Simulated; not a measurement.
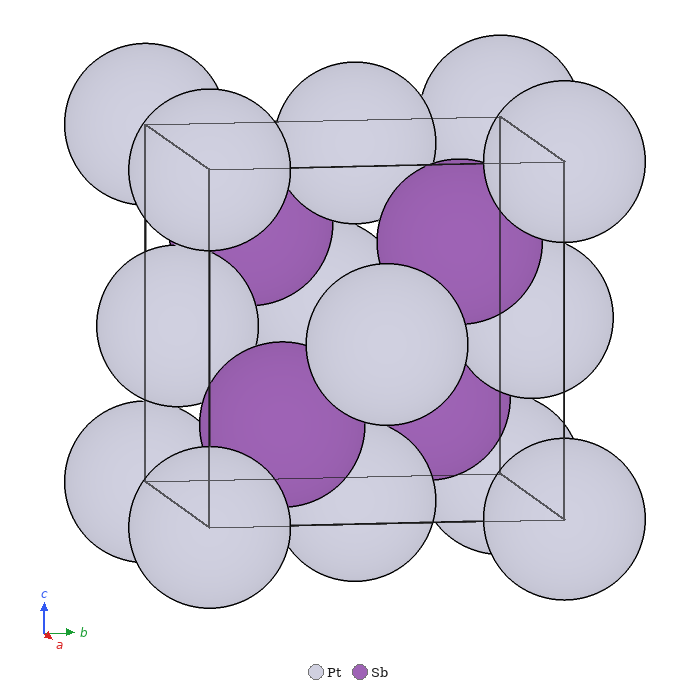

Shown here is a space-filling view of the crystal, taken slightly off an axis. Thin lines show the conventional unit cell, with boundary atoms drawn in all their periodic places.

SbPt, zinc blende (sphalerite type), space group F-43m (No. 216), a = 6.011 Å, b = 6.011 Å, c = 6.011 Å, α = 90.00°, β = 90.00°, γ = 90.00°. The initial geometry was a structure type filled with these elements by a generator (whether the compound takes this form wasn't checked). Earlier steps of the study, as a rule a relaxation of our own, may have changed the cell and positions, so they can lie some per cent off the listed ones. The program was used for an electronic-structure calculation on it.

This one geometry was computed with an electronic-structure code (DFT, plane waves, PAW) at five levels of theory: PBE, PBEsol, r2SCAN, PBE with spin-orbit coupling and LDA.

Which level gives the highest pressure at this volume, and what does that say about its equilibrium volume?

Highest: PBE (0.1 GPa) and PBE with spin-orbit coupling (-0.1 GPa), which points to the largest equilibrium volume. Lowest, with the smallest volume: LDA (-5.8 GPa). Levels within 0.5 GPa of each other can't be told apart.

How does the band gap change with the level of theory?

All levels give a metal.

Collect the results in a table.

| level | cutoff (eV) | k-mesh of the run's cell | gap (eV) | pressure (GPa) |
| --- | --- | --- | --- | --- |
| PBE | 420 | 12×12×12 | metal | 0.1 |
| PBEsol | 420 | 12×12×12 | metal | -3.7 |
| r2SCAN | 500 | 12×12×12 | metal | -2.6 |
| PBE with spin-orbit coupling | 420 | 12×12×12 | metal | -0.1 |
| LDA | 420 | 12×12×12 | metal | -5.8 |

Gaps are taken on the k-mesh, the band path or extra points of each run.

Wall times with 2 atoms in the input: PBEsol single point, 5.1 s; LDA single point, 5.1 s; r2SCAN single point, 14 s; PBE single point, 31 s; PBE single point with spin-orbit coupling, 33 s. They ran on 2 threads of Arm Neoverse V1. Launch command: `dft run input.yaml --threads 2 --pin off --max-ram 2662MiB --backend cpu --events-out ev --progress --plain --runs-dir out`. The times give a sense of scale, and aren't a controlled comparison. The hosts were shared, so the times are rough. The program was a development build.
